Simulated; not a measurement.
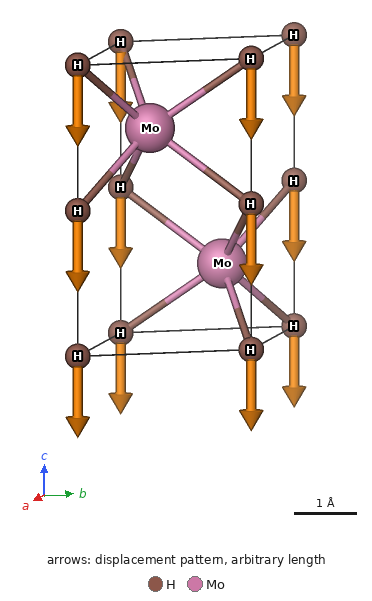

One vibrational mode of a crystal of MoH (a generated structure) at the zone centre. Displacements are drawn as orange arrows; their common scale and sign are arbitrary. Style: ball-and-stick. Shown: the cell of the calculation, slightly off an axis.

Level of theory: DFT PBE, scalar-relativistic, plane waves, PAW. Settings: plane-wave cutoff 420 eV; k-point mesh 18 × 18 × 10; occupations fermi dirac; smearing width 0.15 eV; no spin polarisation.

The frequencies depend somewhat on the k-mesh and the smearing.

**What mode is this, and where does it lie in the spectrum?**

This is the A₂u mode at 724 cm⁻¹, optical level 3 of 6, counted from below, infrared-active by symmetry. The Mo atoms hardly move; the H sublattice moves as a whole against them, along c; the kinetic energy is shared as H 99 %, Mo 1 %. In this calculation the crystal has no gap, so free carriers would screen its infrared response.

Cost: the PBE phonon run behind this took 7.1 min of wall time on one thread of Arm Neoverse N1, with a peak memory of 1.8 GiB. The host was shared, so the time is rough. The program was a development build.
